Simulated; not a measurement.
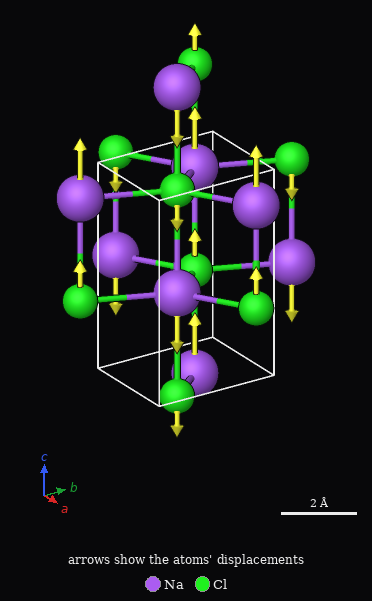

One vibrational mode of a crystal of NaCl (a generated structure) at the zone centre. Displacements are drawn as yellow arrows; their common scale and sign are arbitrary. Style: ball-and-stick. Shown: the cell of the calculation, slightly off an axis.

Method: DFT PBE, scalar-relativistic, plane waves, PAW.

Input file:
```yaml
crystal:
  lattice:
    - [4.7819538246, 0.0, 0.0]
    - [-2.3909769123, 4.1412934918, 0.0]
    - [0.0, 0.0, 5.6557339358]
  atoms:
    - { symbol: Na, position: [0.3333333333, 0.6666666667, 0.9375004632] }
    - { symbol: Na, position: [0.6666666667, 0.3333333333, 0.4375004632] }
    - { symbol: Cl, position: [0.3333333333, 0.6666666667, 0.4374995368] }
    - { symbol: Cl, position: [0.6666666667, 0.3333333333, 0.9374995368] }
basis:
  ecutwfc: 420
kpoints:
  mp_grid: { grid: [6, 6, 4] }
hamiltonian:
  xc: pbe
scf:
  occupations: { method: fixed }
output:
  eigenvalues: true
phonons:
  method: dfpt
  dielectric: true
  rigid_motions: translations
  eigenvectors: true
  qmesh: [2, 2, 1]
  temperatures: { t_max: 1000, t_step: 100 }
  qpath:
    path:
      - [[0.0, 0.0, 0.0], [0.5, 0.0, 0.0], [0.33333333, 0.33333333, 0.0], [0.0, 0.0, 0.0], [0.0, 0.0, 0.5], [0.5, 0.0, 0.5], [0.33333333, 0.33333333, 0.5], [0.0, 0.0, 0.5]]
      - [[0.5, 0.0, 0.5], [0.5, 0.0, 0.0]]
      - [[0.33333333, 0.33333333, 0.5], [0.33333333, 0.33333333, 0.0]]
    npoints: 8
```

Launched with:
```bash
dft run input.yaml --threads 1 --pin off --max-ram 2048MiB --backend cpu --events-out ev --progress --plain --runs-dir out
```

Frequencies are those without the non-analytic (LO–TO) term.

Question: Describe the mode and give its frequency.

Answer: This is the B₁g mode at 3.88 THz, optical level 2 of 6, counted from below, silent by symmetry (neither infrared- nor Raman-active). All motion is along c; atoms of one kind move against one another, with no net shift of any sublattice; it mainly bends the Cl–Na bonds; the kinetic energy is shared as Na 60 %, Cl 40 %.

Time and hardware: the PBE phonon run behind this took 81 s on one thread of Intel Xeon 6975P-C (Granite Rapids), with a peak memory of 0.8 GiB. The host was shared, so the time is rough. The program was a development build.
